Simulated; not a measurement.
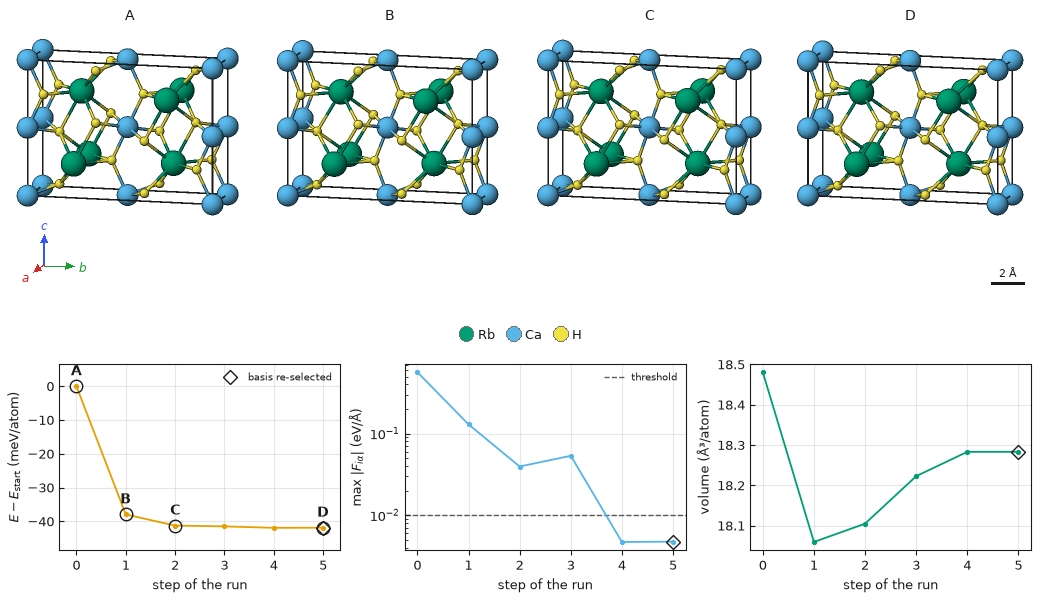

Frames of a relaxation of crystalline RbCaH3 (built on the NaFeF3-63 type type), marked on the history of the run. A ball-and-stick model of the conventional cell (2 times the calculation's cell), seen slightly off an axis. Lengths and directions refer to the drawn axes.

Method: DFT, PBEsol, plane waves, PAW. (plane-wave cutoff 420 eV; k-point mesh 6 × 6 × 4; occupations fermi dirac; smearing width 0.03 eV; no spin polarisation; cell and atoms relaxed; force threshold 0.01 eV/Å; at most 120 steps)

Describe the path.

Answer. The largest moves relative to the cell, 0.30 Å, are those of H atoms. Largest moves by element: H 0.30 Å, Rb 0.10 Å. Ca stays in place. Cell: a 3.639 → 3.552 Å (−2.4 %), b 11.868 → 12.169 Å (+2.5 %), c 8.559 → 8.459 Å (−1.2 %). Volume −1.1 %. Near-neighbour distances that change, for instance: H–Rb 2.816 → 3.000 Å, H–Rb 2.681 → 2.837 Å, Ca–H 2.449 → 2.320 Å, Ca–H 2.370 → 2.243 Å. Bond angles that change, for instance: Ca–H–Ca 129.1° → 141.1°, Rb–H–Rb 85.5° → 77.5°, Rb–H–Rb 80.5° → 72.6°. The space group stays Cmcm (No. 63). The energy falls by 41.9 meV per atom in 4 accepted moves (5 points after the start). Largest force component: 0.57 eV/Å at the start, 0.0047 eV/Å at the end. Pressure: −1.15 GPa at the start and −0.01 GPa at the end. At 1 point the geometry stayed and the basis and grid were re-selected for the new cell (energy shift of less than 0.05 meV per atom at most each time). The run took 15 s on 4 threads of Intel(R) Xeon(R) Platinum 8259CL CPU @ 2.50GHz (Skylake/Cascade Lake), with other jobs on the host, peak memory 0.7 GiB. From step 0 to 1: H atoms move most (0.19 Å), volume −2.3 %, energy −37.9 meV per atom. From step 1 to 2: H atoms move most (0.09 Å), volume +0.3 %, energy −3.3 meV per atom. From step 2 to 5: H atoms move most (0.03 Å), volume +1.0 %, energy −0.6 meV per atom.
